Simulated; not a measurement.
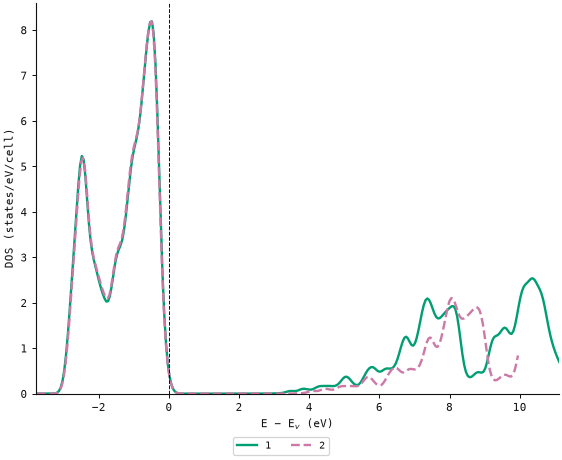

Total densities of states of MgO, space group P6_3mc (No. 186), 4 atoms in the cell, wurtzite type, hydrostatic strain +3.0%, by two methods on the same cell. The curves are built from the levels of the k mesh with Gaussians 0.3 eV wide, which also blur the band edges. Each is counted from its own valence-band top.

Question: Which curve is which? The methods: r2SCAN, PBE.

Answer: 1 is PBE; 2 is r2SCAN. PBE gives a gap of 3.11 eV and r2SCAN gives a gap of 3.74 eV.

Settings. PBE: DFT, PBE, plane waves, PAW, no spin polarisation, 12×12×6 k mesh, 420 eV cutoff, Fermi-Dirac smearing of 0.02 eV. r2SCAN: DFT, r2SCAN, plane waves, PAW, no spin polarisation, 12×12×6 k mesh, 500 eV cutoff.

Timing: of two timed runs behind this (inputs of 4 atoms), the shorter needed 2.5 s of wall time and the longer 6.2 s, on 2 threads of AMD EPYC 7R13 (Zen 3). The hosts were shared, and the program was a development build.
